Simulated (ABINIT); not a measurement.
## Run report: Ag, optical-spectrum calculation (part 2 of 2)

Ag (P6/mmm, 4 atoms in the cell); Kohn-Sham DFT of a periodic cell, LDA, HGH LDA semicore, no spin polarisation (ABINIT 10.8.3); cutoff 1224.51 eV, 10×10×16 k-mesh, cold smearing of 0.136 eV. The structure was built on a prototype by a generator; it need not be a known phase. The geometry was changed: volume scaled by 0.92.

Geometry of the input (Å; fractional positions):
```
5.3857  0.0000  0.0000
-2.6928  4.6641  0.0000
0.0000  0.0000  2.7264
Ag 0.5000  0.0000  0.0000
Ag 0.0000  0.5000  0.0000
Ag 0.5000  0.5000  0.0000
Ag 0.0000  0.0000  0.5000
```

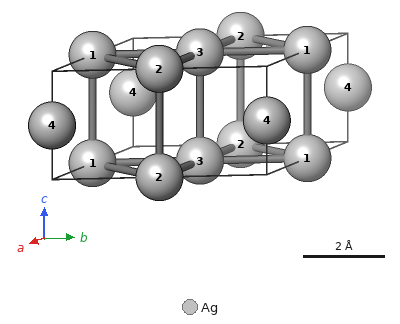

**Figure 1.** The structure as given in the input (ball-and-stick view of the cell of the calculation, seen slightly off an axis; atoms are numbered from 1 in the order of the input). An atom can appear more than once, as a periodic image.

### Log, continued
```
 ------------------------------------------------
 Atom  Sphere_radius  Integrated_density
    1        2.00000          8.42792454
    2        2.00000          8.42792464
    3        2.00000          8.42792454
    4        2.00000          8.40478337
================================================================================

 ----iterations are completed or convergence reached----

 Mean square residual over all n,k,spin=   79.628E-10; max=  12.432E-06
 reduced coordinates (array xred) for    4 atoms
       0.500000000000      0.000000000000      0.000000000000
      -0.000000000000      0.500000000000      0.000000000000
       0.500000000000      0.500000000000      0.000000000000
       0.000000000000      0.000000000000      0.500000000000
 rms dE/dt=  0.0000E+00; max dE/dt=  0.0000E+00; dE/dt below (all hartree)
    1       0.000000000000      0.000000000000      0.000000000000
    2       0.000000000000      0.000000000000      0.000000000000
    3       0.000000000000      0.000000000000      0.000000000000
    4       0.000000000000      0.000000000000      0.000000000000

 cartesian coordinates (angstrom) at end:
    1      2.69282745722755     0.00000076446899     0.00000000000000
    2     -1.34641571473602     2.33205736818553     0.00000000000000
    3      1.34641174249153     2.33205813265453     0.00000000000000
    4      0.00000000000000     0.00000000000000     1.36317563496802

 cartesian forces (hartree/bohr) at end:
    1     -0.00000000000000    -0.00000000000000    -0.00000000000000
    2     -0.00000000000000    -0.00000000000000    -0.00000000000000
    3     -0.00000000000000    -0.00000000000000    -0.00000000000000
    4     -0.00000000000000    -0.00000000000000    -0.00000000000000
 frms,max,avg= 0.0000000E+00 0.0000000E+00   0.000E+00  0.000E+00  0.000E+00 h/b

 cartesian forces (eV/Angstrom) at end:
    1     -0.00000000000000    -0.00000000000000    -0.00000000000000
    2     -0.00000000000000    -0.00000000000000    -0.00000000000000
    3     -0.00000000000000    -0.00000000000000    -0.00000000000000
    4     -0.00000000000000    -0.00000000000000    -0.00000000000000
 frms,max,avg= 0.0000000E+00 0.0000000E+00   0.000E+00  0.000E+00  0.000E+00 e/A
 length scales= 10.177412796970 10.177417801237  5.152057223200 bohr
              =  5.385654914455  5.385657562600  2.726351269936 angstroms
 Fermi (or HOMO) energy (hartree) =   0.24912   Average Vxc (hartree)=  -0.44110
 Eigenvalues (hartree) for nkpt= 248  k points:
 kpt#   1, nband= 27, wtk=  0.00125, kpt=  0.0000  0.0000  0.0313 (reduced coord)
  -0.03915   -0.00233    0.01202    0.01440    0.01440    0.04108    0.04108    0.05856
   0.08274    0.08274    0.08544    0.08864    0.08864    0.13033    0.13033    0.13085
   0.14181    0.14181    0.14249    0.14249    0.16036    0.24082    0.24082    0.24164
   0.38208    0.39594    0.39594
      occupation numbers for kpt#   1
   2.00000    2.00000    2.00000    2.00000    2.00000    2.00000    2.00000    2.00000
   2.00000    2.00000    2.00000    2.00000    2.00000    2.00000    2.00000    2.00000
   2.00000    2.00000    2.00000    2.00000    2.00000    2.08591    2.08591    2.11439
   0.00000    0.00000    0.00000
 prteigrs : prtvol=0 or 1, do not print more k-points.

--- !EnergyTerms
iteration_state     : {dtset: 1, }
comment             : Components of total free energy in Hartree
kinetic             :  1.27829091995313E+02
hartree             :  2.56690186316307E+01
xc                  : -2.28774871077891E+01
Ewald energy        : -1.42916259038535E+02
psp_core            :  9.68132931709017E+00
local_psp           : -9.16639070309312E+01
non_local_psp       : -5.36706282810203E+01
internal            : -1.47948841514241E+02
'-kT*entropy'       :  1.44059528622973E-05
total_energy        : -1.47948827108289E+02
total_energy_eV     : -4.02589267908350E+03
band_energy         :  3.85529166009525E+00
...

 Cartesian components of stress tensor (hartree/bohr^3)
  sigma(1 1)=  6.90358958E-05  sigma(3 2)=  0.00000000E+00
  sigma(2 2)=  6.90369483E-05  sigma(3 1)=  0.00000000E+00
  sigma(3 3)=  5.95829127E-05  sigma(2 1)= -9.11478036E-10

-Cartesian components of stress tensor (GPa)         [Pressure= -1.9384E+00 GPa]
- sigma(1 1)=  2.03110618E+00  sigma(3 2)=  0.00000000E+00
- sigma(2 2)=  2.03113714E+00  sigma(3 1)=  0.00000000E+00
- sigma(3 3)=  1.75298981E+00  sigma(2 1)= -2.68166096E-05

================================================================================
== DATASET  2 ==================================================================

--- !DatasetInfo
iteration_state: {dtset: 2, }
dimensions: {natom: 4, nkpt: 248, mband: 38, nsppol: 1, nspinor: 1, nspden: 1, mpw: 6706, }
cutoff_energies: {ecut:  45.0, pawecutdg:  -1.0, }
electrons: {nelect:   4.40000000E+01, charge:   0.00000000E+00, occopt:   4.00000000E+00, tsmear:   4.99790782E-03, }
meta: {optdriver: 0, ionmov: 0, optcell: 0, iscf: -3, paral_kgb: 0, }
...

 mkfilename : getden/=0, take file _DEN from output of DATASET   1.

 Exchange-correlation functional for the present dataset will be:
  LDA: Perdew-Wang 92 LSD fit to Ceperley-Alder data - ixc=7
  J.P.Perdew and Y.Wang, PRB 45, 13244 (1992)

 Real(R)+Recip(G) space primitive vectors, cartesian coordinates (Bohr,Bohr^-1):
 R(1)= 10.1774128  0.0000029  0.0000000  G(1)=  0.0982568  0.0567287  0.0000000
 R(2)= -5.0887139  8.8138995  0.0000000  G(2)= -0.0000000  0.1134571  0.0000000
 R(3)=  0.0000000  0.0000000  5.1520572  G(3)=  0.0000000  0.0000000  0.1940972
 Unit cell volume ucvol=  4.6215348E+02 bohr^3
 Angles (23,13,12)=  9.00000000E+01  9.00000000E+01  1.20000016E+02 degrees

 getcut: wavevector=  0.0000  0.0000  0.0000  ngfft=  64  64  32
         ecut(hartree)=     45.000   => boxcut(ratio)=   2.05683
--------------------------------------------------------------------------------

================================================================================

--- !BeginCycle
iteration_state: {dtset: 2, }
solver: {iscf: -3, nstep: 120, nline: 4, wfoptalg: 0, }
tolerances: {tolwfr: 1.00E-12, }
...

     iter   Etot(hartree)      deltaE(h)  residm     vres2
 Non-SCF case, kpt    1 (  0.00000  0.00000  0.03125), residuals and eigenvalues=
  3.97E-13  1.89E-13  9.69E-13  4.05E-13  3.95E-13  7.37E-14  9.89E-13  1.68E-13
  7.23E-13  9.80E-13  7.75E-13  7.28E-13  1.66E-13  2.25E-13  3.16E-13  3.38E-13
  4.78E-13  4.11E-13  5.55E-13  4.03E-13  5.09E-13  2.70E-13  1.76E-13  6.40E-13
  3.80E-13  2.26E-13  1.47E-13  4.42E-13  8.70E-13  8.98E-14  1.98E-13  5.38E-13
  5.62E-13  6.38E-13  5.16E-11  6.80E-07  4.39E-05  3.55E-06
 -3.9153E-02 -2.3272E-03  1.2018E-02  1.4405E-02  1.4405E-02  4.1079E-02
  4.1079E-02  5.8559E-02  8.2740E-02  8.2740E-02  8.5443E-02  8.8635E-02
  8.8635E-02  1.3033E-01  1.3033E-01  1.3085E-01  1.4181E-01  1.4181E-01
  1.4249E-01  1.4249E-01  1.6036E-01  2.4082E-01  2.4082E-01  2.4164E-01
  3.8208E-01  3.9594E-01  3.9594E-01  7.1617E-01  7.4104E-01  7.4104E-01
  7.4169E-01  9.0145E-01  9.1317E-01  9.1317E-01  9.3442E-01  9.6751E-01
  9.7890E-01  9.8103E-01
 prteigrs : prtvol=0 or 1, do not print more k-points.

--- !ResultsGS
iteration_state: {dtset: 2, }
comment   : Summary of ground state results
lattice_vectors:
- [ 10.1774128,   0.0000029,   0.0000000, ]
- [ -5.0887139,   8.8138995,   0.0000000, ]
- [  0.0000000,   0.0000000,   5.1520572, ]
lattice_lengths: [  10.17741,   10.17742,    5.15206, ]
lattice_angles: [ 90.000,  90.000, 120.000, ] # degrees, (23, 13, 12)
lattice_volume:   4.6215348E+02
convergence: {deltae:  0.000E+00, res2:  0.000E+00, residm:  9.997E-13, diffor:  0.000E+00, }
etotal    :  -1.47948827E+02
entropy   :   0.00000000E+00
fermie    :   2.49121681E-01
cartesian_stress_tensor: null
pressure_GPa: null
xred      :
- [  5.0000E-01,   0.0000E+00,   0.0000E+00, Ag]
- [ -1.7752E-17,   5.0000E-01,   0.0000E+00, Ag]
- [  5.0000E-01,   5.0000E-01,   0.0000E+00, Ag]
- [  0.0000E+00,   0.0000E+00,   5.0000E-01, Ag]
cartesian_forces: null
force_length_stats: {min: null, max: null, mean: null, }
...

 Integrated electronic density in atomic spheres:
 ------------------------------------------------
 Atom  Sphere_radius  Integrated_density
    1        2.00000          8.42792452
    2        2.00000          8.42792458
    3        2.00000          8.42792452
    4        2.00000          8.40478332
================================================================================

 ----iterations are completed or convergence reached----

 Mean square residual over all n,k,spin=   39.636E-14; max=  99.970E-14
 reduced coordinates (array xred) for    4 atoms
       0.500000000000      0.000000000000      0.000000000000
      -0.000000000000      0.500000000000      0.000000000000
       0.500000000000      0.500000000000      0.000000000000
       0.000000000000      0.000000000000      0.500000000000

 cartesian coordinates (angstrom) at end:
    1      2.69282745722755     0.00000076446899     0.00000000000000
    2     -1.34641571473602     2.33205736818553     0.00000000000000
    3      1.34641174249153     2.33205813265453     0.00000000000000
    4      0.00000000000000     0.00000000000000     1.36317563496802
 length scales= 10.177412796970 10.177417801237  5.152057223200 bohr
              =  5.385654914455  5.385657562600  2.726351269936 angstroms
 Eigenvalues (hartree) for nkpt= 248  k points:
 kpt#   1, nband= 38, wtk=  0.00125, kpt=  0.0000  0.0000  0.0313 (reduced coord)
  -0.03915   -0.00233    0.01202    0.01440    0.01440    0.04108    0.04108    0.05856
   0.08274    0.08274    0.08544    0.08864    0.08864    0.13033    0.13033    0.13085
   0.14181    0.14181    0.14249    0.14249    0.16036    0.24082    0.24082    0.24164
   0.38208    0.39594    0.39594    0.71617    0.74104    0.74104    0.74169    0.90145
   0.91317    0.91317    0.93442    0.96751    0.97890    0.98103
      occupation numbers for kpt#   1
   2.00000    2.00000    2.00000    2.00000    2.00000    2.00000    2.00000    2.00000
   2.00000    2.00000    2.00000    2.00000    2.00000    2.00000    2.00000    2.00000
   2.00000    2.00000    2.00000    2.00000    2.00000    2.08591    2.08591    2.11439
   0.00000    0.00000    0.00000    0.00000    0.00000    0.00000    0.00000    0.00000
   0.00000    0.00000    0.00000    0.00000    0.00000    0.00000
 prteigrs : prtvol=0 or 1, do not print more k-points.

--- !EnergyTerms
iteration_state     : {dtset: 2, }
comment             : Components of total free energy in Hartree
kinetic             :  1.27829090894375E+02
hartree             :  2.56690186316307E+01
xc                  : -2.28774871077891E+01
Ewald energy        : -1.42916259038535E+02
psp_core            :  9.68132931709017E+00
local_psp           : -9.16639070309312E+01
non_local_psp       : -5.36706277143352E+01
internal            : -1.47948842048495E+02
'-kT*entropy'       :  1.44059510676259E-05
total_energy        : -1.47948827642544E+02
...

--- !EnergyTermsDC
iteration_state     : {dtset: 2, }
comment             : '"Double-counting" decomposition of free energy'
band_energy         :  3.85529161756306E+00
Ewald energy        : -1.42916259038535E+02
psp_core            :  9.68132931709017E+00
xc_dc               : -1.85692034103503E+01
internal            : -1.47948841514232E+02
'-kT*entropy'       :  1.44059510676259E-05
total_energy_dc     : -1.47948827108281E+02
...

================================================================================
== DATASET  3 ==================================================================

--- !DatasetInfo
iteration_state: {dtset: 3, }
dimensions: {natom: 4, nkpt: 248, mband: 34, nsppol: 1, nspinor: 1, nspden: 1, mpw: 6706, }
cutoff_energies: {ecut:  45.0, pawecutdg:  -1.0, }
electrons: {nelect:   4.40000000E+01, charge:   0.00000000E+00, occopt:   4.00000000E+00, tsmear:   4.99790782E-03, }
meta: {optdriver: 8, wfk_task: 7, }
...

 mkfilename : getwfk/=0, take file _WFK from output of DATASET   2.

 Exchange-correlation functional for the present dataset will be:
  LDA: Perdew-Wang 92 LSD fit to Ceperley-Alder data - ixc=7
  J.P.Perdew and Y.Wang, PRB 45, 13244 (1992)

--------------------------------------------------------------------------------

 Computation of velocity matrix elements (DDK)

 Parameters extracted from the Abinit header:
    ecut:     45.0
    nkpt:    1600
    mband:   38
    nsppol:  1
    nspinor: 1
    useylm:  0
    inclvkb: 2
    bmin: 1, bmax: 38
    Computing diagonal and off-diagonal matrix elements
    Between band index bmin: 1, bmax: 38

== END DATASET(S) ==============================================================
================================================================================

 -outvars: echo values of variables after computation  --------
            acell      1.0177412797E+01  1.0177417801E+01  5.1520572232E+00 Bohr
           etotal1    -1.4794882711E+02
           etotal2    -1.4794882711E+02
           etotal3     0.0000000000E+00
            fcart1    -0.0000000000E+00 -0.0000000000E+00 -0.0000000000E+00
                      -0.0000000000E+00 -0.0000000000E+00 -0.0000000000E+00
                      -0.0000000000E+00 -0.0000000000E+00 -0.0000000000E+00
                      -0.0000000000E+00 -0.0000000000E+00 -0.0000000000E+00
            fcart3     0.0000000000E+00  0.0000000000E+00  0.0000000000E+00
                       0.0000000000E+00  0.0000000000E+00  0.0000000000E+00
                       0.0000000000E+00  0.0000000000E+00  0.0000000000E+00
                       0.0000000000E+00  0.0000000000E+00  0.0000000000E+00
            rprim      1.0000000000E+00  2.8389081896E-07  0.0000000000E+00
                      -5.0000049171E-01  8.6602511990E-01  0.0000000000E+00
                       0.0000000000E+00  0.0000000000E+00  1.0000000000E+00
           strten1     6.9035895794E-05  6.9036948275E-05  5.9582912660E-05
                       0.0000000000E+00  0.0000000000E+00 -9.1147803570E-10
           strten3     0.0000000000E+00  0.0000000000E+00  0.0000000000E+00
                       0.0000000000E+00  0.0000000000E+00  0.0000000000E+00
           xangst      2.6928274572E+00  7.6446899214E-07  0.0000000000E+00
                      -1.3464157147E+00  2.3320573682E+00  0.0000000000E+00
                       1.3464117425E+00  2.3320581327E+00  0.0000000000E+00
                       0.0000000000E+00  0.0000000000E+00  1.3631756350E+00
             xred      5.0000000000E-01  0.0000000000E+00  0.0000000000E+00
                      -1.7751929836E-17  5.0000000000E-01  0.0000000000E+00
                       5.0000000000E-01  5.0000000000E-01  0.0000000000E+00
                       0.0000000000E+00  0.0000000000E+00  5.0000000000E-01
 Calculation completed.
```

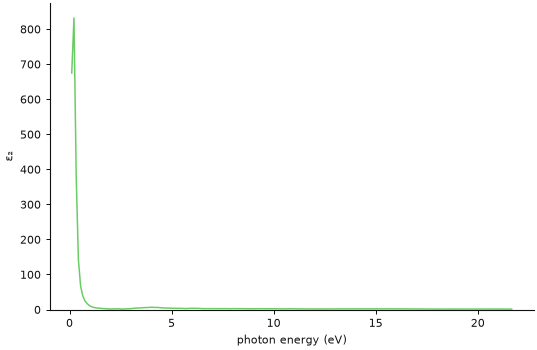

**Figure 2.** Imaginary part of the dielectric function (first component that the program prints). The highest peak, 831.8, lies at 0.22 eV.

### Summary

| quantity | value |
| --- | --- |
| outcome | converged |
| space group (tolerance 0.01 Å) | P6/mmm (191) |
| electrons treated | 44 |
| free energy | −4025.8927 eV |
| Fermi energy | 6.779 eV |
| pressure | −1.94 GPa |
| largest force (length of the vector) | under 0.001 eV/Å |
| wall time | 13 min (CPU time 52 min) |
| peak memory | 8.1 GiB |

### Remarks

Settings noted for this run: npulayit set to 2; diemac set to 12.0. Further notes kept with the run: Slow version without MPI-IO support. Processors send data to master. Points of doubt noted for this run: no intraband term.

Hardware used: 4 MPI ranks of Intel Xeon 6975P-C (Granite Rapids). The host was shared with other jobs.
